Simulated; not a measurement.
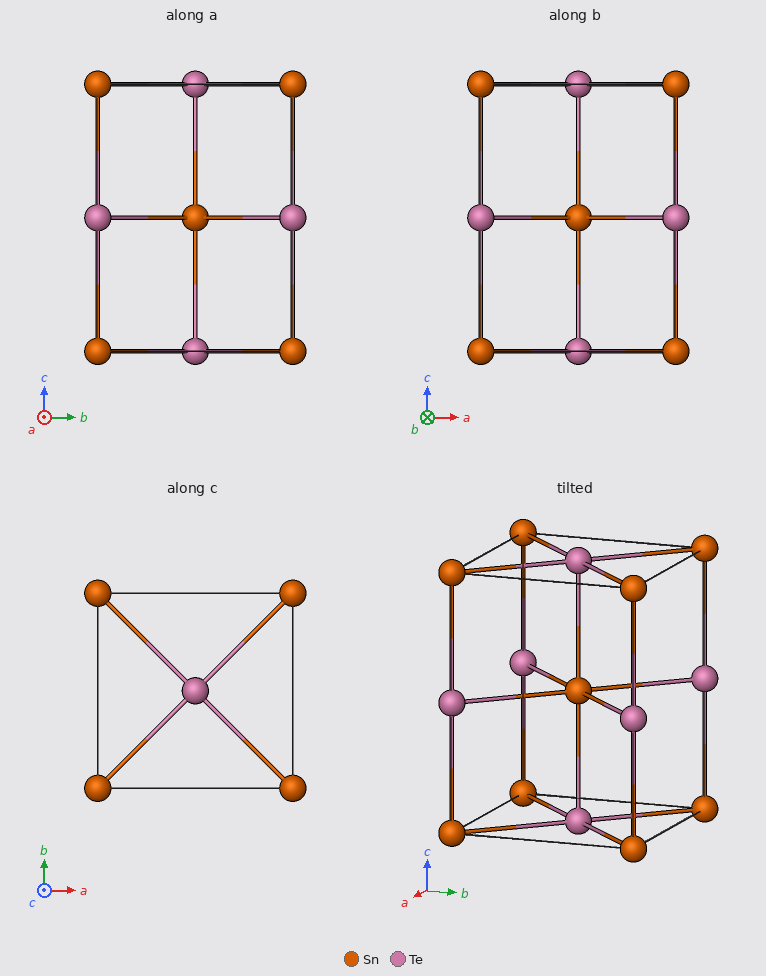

Drawn in the ball-and-stick manner and seen along the a axis, along the b axis, along the c axis and slightly off an axis. Lines trace the edges of the conventional unit cell.

Lattice parameters: a = 4.6457 Å, b = 4.6457 Å, c = 6.3629 Å, α = 90.000°, β = 90.000°, γ = 90.000°.

Q: Write the structure as a CIF with its space group and independent sites.

A:
```cif
data_structure
_symmetry_space_group_name_H-M 'I 4/m m m'
_symmetry_Int_Tables_number 139
_cell_length_a 4.6457
_cell_length_b 4.6457
_cell_length_c 6.3629
_cell_angle_alpha 90.000
_cell_angle_beta 90.000
_cell_angle_gamma 90.000
_cell_volume 137.33
loop_
_atom_site_label
_atom_site_type_symbol
_atom_site_symmetry_multiplicity
_atom_site_Wyckoff_symbol
_atom_site_fract_x
_atom_site_fract_y
_atom_site_fract_z
_atom_site_occupancy
Sn1 Sn 2 a 0.0000 0.0000 0.0000 1
Te1 Te 2 b 0.0000 0.0000 0.5000 1
```

The cell started as a structure type filled with these elements by a generator (whether the compound takes this form wasn't checked). The cell was then strained or its atoms displaced on purpose. It was the input of a calculation with the program.

Cost: the HSE06 single point behind this (2 atoms in its input) took 47 s of wall time on one NVIDIA H100 GPU, with 2 threads of AMD EPYC 7R13 (Zen 3). The host was shared, and the program was a development build.
